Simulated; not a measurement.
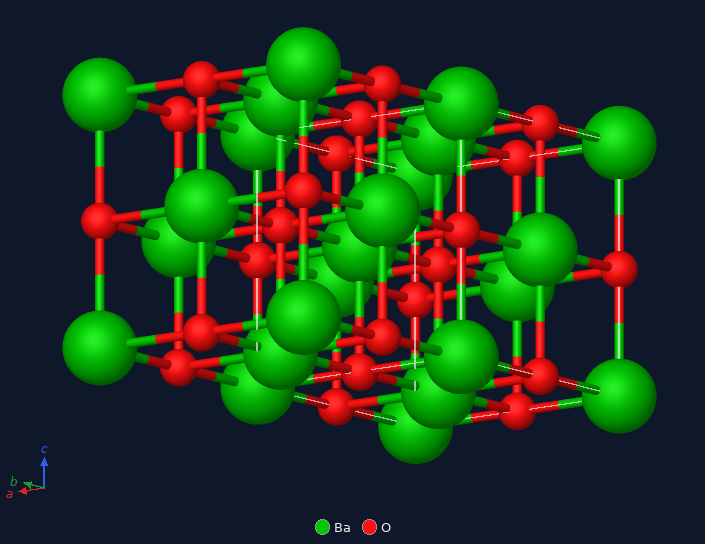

A ball-and-stick rendering, viewed from a general direction. The conventional unit cell (solid box) is repeated to 1×2×1 cells.

BaO, space group Fm-3m (No. 225), a = 5.36 Å, b = 5.36 Å, c = 5.36 Å, α = 90.00°, β = 90.00°, γ = 90.00°.

Theory: DFT, r2SCAN, plane waves, PAW. Numerical settings: a basis cut at 500 eV, k-points about 0.25 Å⁻¹ apart, no spin polarisation.

Is it conducting or gapped at this level?

Answer. A semiconductor at this level, with a gap of 1.99 eV, direct.

What pressure does the calculation give for this cell?

Answer. The computed pressure is 9.4 GPa (compressed: it would expand).

The model was built from a structure type filled with these elements by a generator (whether the compound takes this form wasn't checked). The cell was then strained or its atoms displaced on purpose. It was run through an electronic-structure code as a DFT input.

At this level of theory the cell isn't at rest (compressed, at 9 GPa), so its distances can differ from those at equilibrium, the more so the softer the solid.

Cost: the r2SCAN single point behind this (2 atoms in its input) took 1.2 s of wall time on 4 threads (processor not recorded). The program was a development build.
